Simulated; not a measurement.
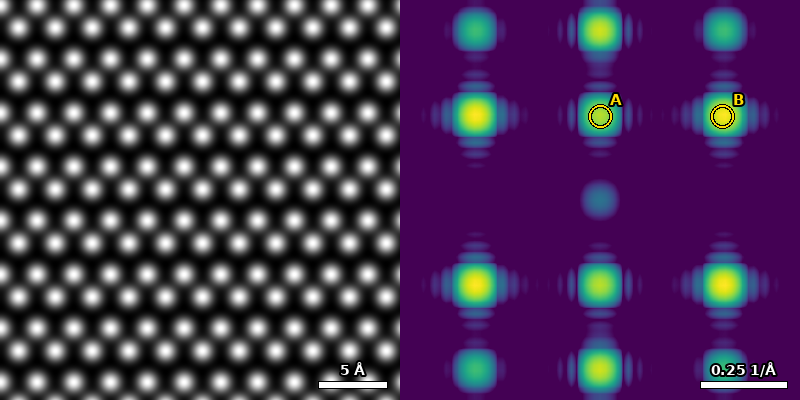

HAADF-like image of Os (Cmcm, No. 63) along [100]. Simulation: incoherent imaging, intensity Z^1.8 per atom, probe width 1.26 Å, thin sample. Model: coordinates from a relaxation with DFT, RPBE, plane waves (420 eV) with PAW, scalar-relativistic; the starting structure was generated, so it need not be a known form of this composition.

The right panel is the modulus of the image's Fourier transform on a logarithmic scale.

a = 2.799 Å, b = 8.080 Å, c = 2.758 Å, α = 90.00°, β = 90.00°, γ = 90.00°

Index the marked spots and give their plane spacings (the zone axis points at the viewer; indices equivalent by symmetry, or all signs reversed, are as good).

Answer. A: (020), d = 4.04 Å; B: (0 2 -1), d = 2.28 Å. A and B enclose 56°, and every spot obeys the zone law hu + kv + lw = 0 for [100].

Cost: the RPBE relaxation behind this (2 atoms in its input) took 66 s on 2 threads (processor not recorded). The program was a development build.
